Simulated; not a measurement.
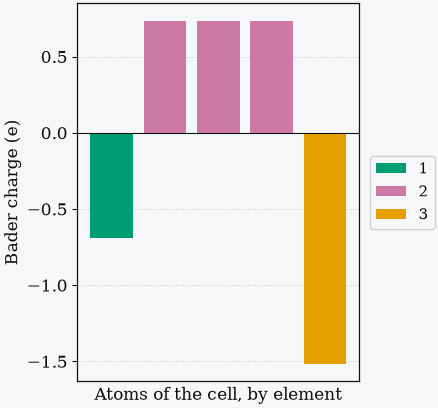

Bader charges of the atoms (positive: electrons lost).

Structure: Mn3AgN, space group Pm-3m, 5 atoms in the cell, a structure borrowed from another compound.

DFT with LDA, PAW plane waves, spin-orbit coupling, 6×6×6 k mesh, Fermi-Dirac smearing of 0.1 eV.

Which number is which element?

Answer. 1 is Ag; 2 is Mn; 3 is N. The Bader charges are Mn +0.74 e, Ag −0.69 e and N −1.52 e.

This magnetic state lies 17 meV an atom above the lowest one found. The run is magnetic, with a net spin moment of 10.0 μB a cell, so time reversal doesn't pair the spinor levels. The structure was built from a prototype or by substitution, so it need not be a known phase. The cell is at −24 GPa in this functional.

The run behind this (5 atoms in its input) took 58 s on 2 threads (processor not recorded). The program was a development build.
